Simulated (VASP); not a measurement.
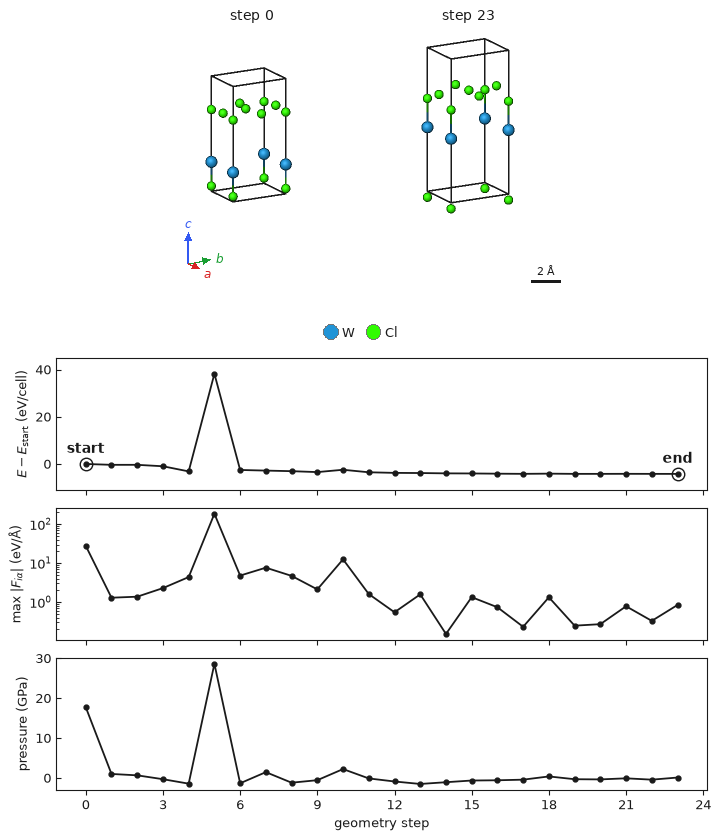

First and last geometry of a relaxation of crystalline WCl5 (a generated structure, set up in P31m), with the history of the run. Style: ball-and-stick. Shown: the cell of the calculation, slightly off an axis.

The run lets cell and atoms move.

Method: VASP, Kohn-Sham DFT of a periodic cell, PBE, VASP PAW PBE potentials, recommended.

Input file:
```
PREC = Normal
ENCUT = 520
EDIFF = 1E-4
ISMEAR = 0
SIGMA = 0.15
LREAL = False
LASPH = True
NELM = 60
ALGO = Fast
ISIF = 3
LWAVE = False
LCHARG = False
GGA = PE
IBRION = 2
NSW = 24
EDIFFG = -0.08
```

Run as
```bash
cat potpaw_PBE.64/W_sv/POTCAR potpaw_PBE.64/Cl/POTCAR > POTCAR
mpirun -np 1 vasp_std > vasp.out
```

> Did the run converge, and what did it change?

The relaxation stopped without meeting its thresholds, so the last structure isn't shown to be converged. Over 23 geometry steps the energy falls by 4.211 eV per cell of the calculation. The largest force component goes from 28 to 0.84 eV/Å. The pressure goes from 17.74 to 0.10 GPa. The atom that moves furthest relative to the cell is the W atom (1.92 Å along +c). By element the largest moves are W 1.92 Å, Cl 0.88 Å. The volume changes by +48.6 %, with a = b 5.311 → 5.798 Å (+9.2 %), c 8.093 → 10.093 Å (+24.7 %). Among the contacts that change: Cl–W 1.697 → 4.915 Å, Cl–W 3.671 → 2.023 Å, Cl–Cl 2.454 → 3.036 Å, Cl–Cl 2.725 → 3.155 Å. New near contacts form, among them: Cl–W (3.67 → 2.02 Å). Near contacts open, among them: Cl–W (1.70 → 4.91 Å). The space group stays P31m (No. 157). At step 5 the optimiser overshot: the energy rose above the start, and later steps came back. The volume changes by over a tenth within one run on a fixed set of plane waves, so the end point should be relaxed again from the new cell.

Limits of the set-up: without a dispersion correction the spacing of layers or molecules that only dispersion holds together is unreliable.

Run time: the PBE cell relaxation behind this (6 atoms in its input) lasted 6.7 min of wall time on one MPI rank of Intel Xeon Platinum 8559C (Emerald Rapids). The host was shared with other jobs.
